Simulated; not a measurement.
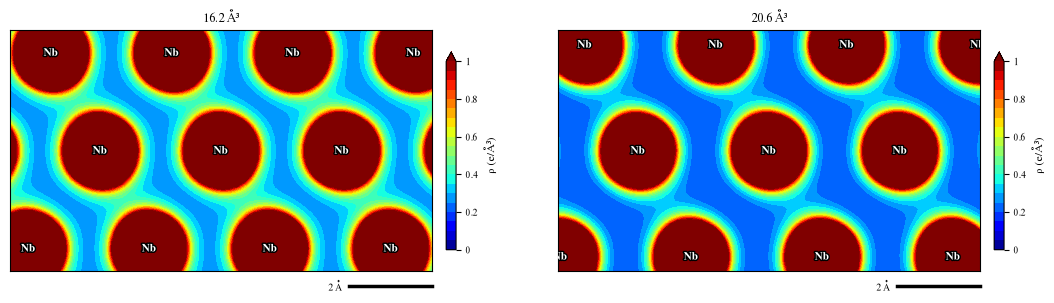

Nb. The valence electron density of cells scaled evenly to different volumes (given per atom above each panel), on the (11̄0) plane of each (indices in the axes of the cell below), at one length scale and on one colour scale.

A generated structure, not necessarily the stable one.

Method: DFT, r2SCAN, plane waves (500 eV) with PAW, scalar-relativistic.

The density is the valence pseudo-density of a PAW calculation; it isn't the true density close to the nuclei.

The largest cell:

```
CELL_PARAMETERS angstrom
-3.62957 3.63364 1.42431
3.63364 -3.62957 1.42431
1.98605 1.98605 -1.41684
ATOMIC_POSITIONS crystal
Nb 0.00012 0.99988 0.00000
Nb 0.74988 0.25012 0.50000
```

| volume (Å³/atom) | Nb–Nb contact in the plane (Å) | ρ at its midpoint (e/Å³) | pressure (GPa) | 
| --- | --- | --- | --- |
| 16.16 | 2.629 | 0.431 | 27.5 | 
| 17.63 | 2.706 | ? | ? | 
| 20.57 | 2.849 | 0.314 | −15.5 | 

> Estimate the missing row, and compare with the calculation.

Over the known rows ln ρ falls by 1.44 per Å of Nb–Nb distance (the line through the two), which gives 0.386 e/Å³ at 2.706 Å; the calculation gives 0.384 e/Å³. For the pressure, a straight line in volume between the neighbouring rows gives 13.2 GPa; the calculation gives 7.6, lower because pressure rises ever faster on compression.

Time and hardware: 3 timed runs behind this (r2SCAN equation of state; inputs of 2 atoms) took 99 s to 1.8 min of wall time each, on one thread of Intel Xeon Platinum 8259CL (Skylake/Cascade Lake). Launch command: `dft run input.yaml --threads 1 --pin off --max-ram 3584MiB --backend cpu --events-out ev --progress --plain --runs-dir out`. The hosts were shared with other jobs. The program was a development build.
